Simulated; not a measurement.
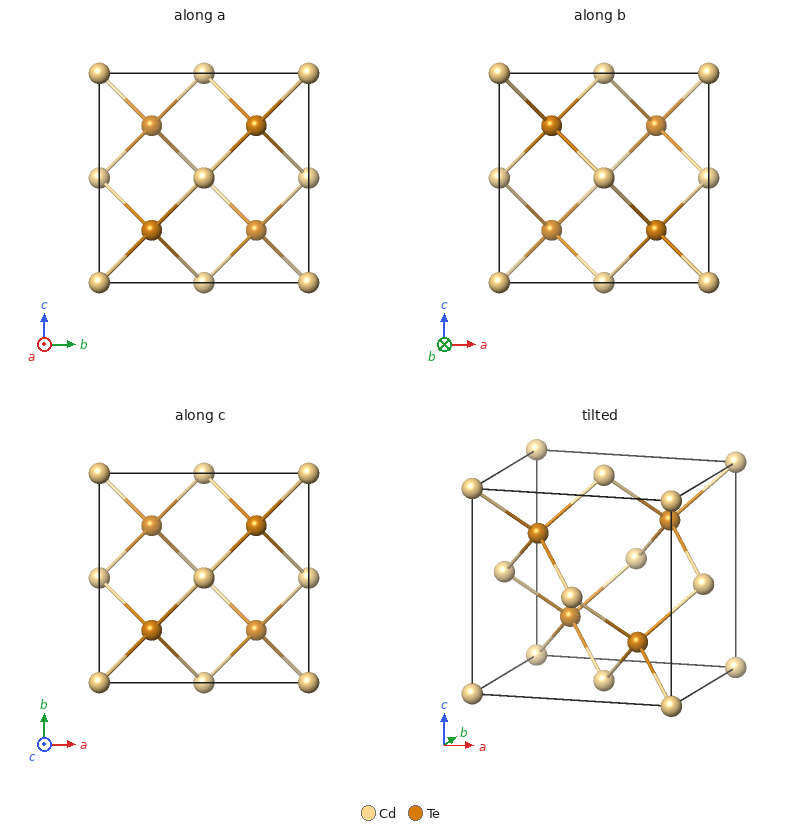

Structure drawing (ball-and-stick), viewed along the a axis, along the b axis, along the c axis and slightly off an axis. The wireframe shows the conventional unit cell.

Lattice parameters: a = 6.4903 Å, b = 6.4903 Å, c = 6.4903 Å, α = 90.000°, β = 90.000°, γ = 90.000°.

> Record the structure as a CIF with its space group and independent sites.

```cif
data_structure
_symmetry_space_group_name_H-M 'F -4 3 m'
_symmetry_Int_Tables_number 216
_cell_length_a 6.4903
_cell_length_b 6.4903
_cell_length_c 6.4903
_cell_angle_alpha 90.000
_cell_angle_beta 90.000
_cell_angle_gamma 90.000
_cell_volume 273.39
loop_
_atom_site_label
_atom_site_type_symbol
_atom_site_symmetry_multiplicity
_atom_site_Wyckoff_symbol
_atom_site_fract_x
_atom_site_fract_y
_atom_site_fract_z
_atom_site_occupancy
Cd1 Cd 4 a 0.0000 0.0000 0.0000 1
Te1 Te 4 d 0.2500 0.2500 0.7500 1
```

The structure comes from a structure type filled with these elements by a generator (whether the compound takes this form wasn't checked). Earlier steps of the study may have refined or changed the cell and positions. The program was used for an electronic-structure calculation on it.

Run time: the PBEsol phonon run behind this took 21 s on 4 threads of Arm Neoverse V2, with a peak memory of 0.6 GiB. The command was `dft run input.yaml --threads 4 --pin off --max-ram 7372MiB --backend cpu --events-out ev --progress --plain --runs-dir out`. The host was shared with other jobs. The program was a development build.
